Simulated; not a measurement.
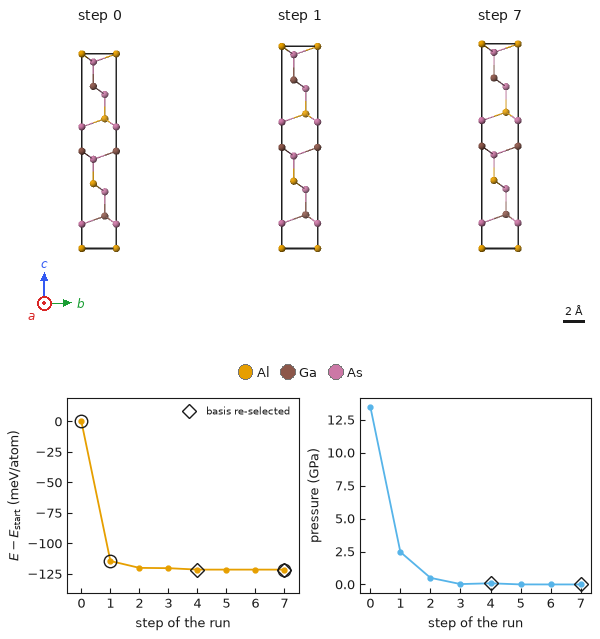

Frames of a relaxation of crystalline AlGaAs₂ (a generated structure, set up in R3m), marked on the history of the run. A ball-and-stick model of the conventional cell (3 times the calculation's cell), seen along the a axis. Lengths and directions refer to the drawn axes.

Level of theory: DFT, PBE, plane waves, PAW. (plane-wave cutoff 420 eV; k-point mesh 8 × 8 × 8; occupations fermi dirac; smearing width 0.02 eV; no spin polarisation; cell and atoms relaxed; force threshold 0.005 eV/Å)

Question: What happens along the run?

Answer: An As atom moves most relative to the cell: 0.009 Å along +c. By element the largest moves are As 0.009 Å, Al 0.005 Å, Ga 0.003 Å. Cell: a = b 3.858 → 4.057 Å (+5.2 %), c 18.902 → 19.868 Å (+5.1 %). Volume +16.2 %. Among the contacts that change: As–Ga 2.363 → 2.488 Å, Al–As 2.363 → 2.480 Å. The space group stays R3m (No. 160). After 5 accepted moves (7 points after the start) the energy has fallen by 121 meV per atom. Largest force component: 0.11 eV/Å at the start, 0.0014 eV/Å at the end. Pressure: 13.50 GPa at the start and 0.00 GPa at the end. At 2 points the geometry stayed and the basis and grid were re-selected for the new cell (energy shift of 1.2 meV per atom at most each time). Energy changes below include the shifts from bases selected anew. From step 0 to 1: volume +12.1 %, energy −114 meV per atom. From step 1 to 7: volume +3.7 %, energy −7.1 meV per atom.

The PBE relaxation behind this (4 atoms in its input) took 54 s of wall time on 2 threads of Arm Neoverse V1, with a peak memory of 0.44 GiB. Launch command: `dft run input.yaml --threads 2 --pin off --max-ram 2211MiB --backend cpu --events-out ev --progress --plain --runs-dir out`. The host was shared with other jobs. The program was a development build.
